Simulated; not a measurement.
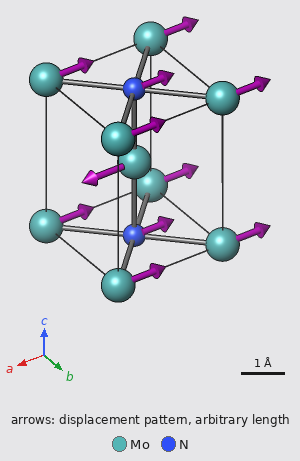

Normal modes of crystalline Mo2N (a generated structure), space group P4/mmm (No. 123), at the zone centre. The optical levels lie at 80 (×2), 112, 457 (×2), 513 cm⁻¹. One mode is drawn. The purple arrows give the relative displacements of the atoms. Style: ball-and-stick. Shown: the cell of the calculation, from a free direction.

Theory: DFT PBE, scalar-relativistic, plane waves, PAW. Settings: plane-wave cutoff 420 eV; k-point mesh 16 × 16 × 12; occupations fermi dirac; smearing width 0.15 eV; no spin polarisation.

The frequencies depend somewhat on the k-mesh and the smearing.

Question: To which level does it belong?

Answer: The level at 80 cm⁻¹. This is the E_u mode (doubly degenerate; one member of the set is drawn), the lowest optical level, infrared-active by symmetry. The Mo (1d) sublattice moves against the Mo (1a) and N sublattices, along a; it mainly bends the Mo–N bonds; the kinetic energy is shared as Mo 95 %, N 5 %. In this calculation the crystal has no gap, so free carriers would screen its infrared response.

Time and hardware: the PBE phonon run behind this took 4 min of wall time on one thread of Arm Neoverse V2, with a peak memory of 1.5 GiB. Command: `dft run input.yaml --threads 1 --pin off --max-ram 3072MiB --backend cpu --events-out ev --progress --plain --runs-dir out`. The host was shared with other jobs. The program was a development build.
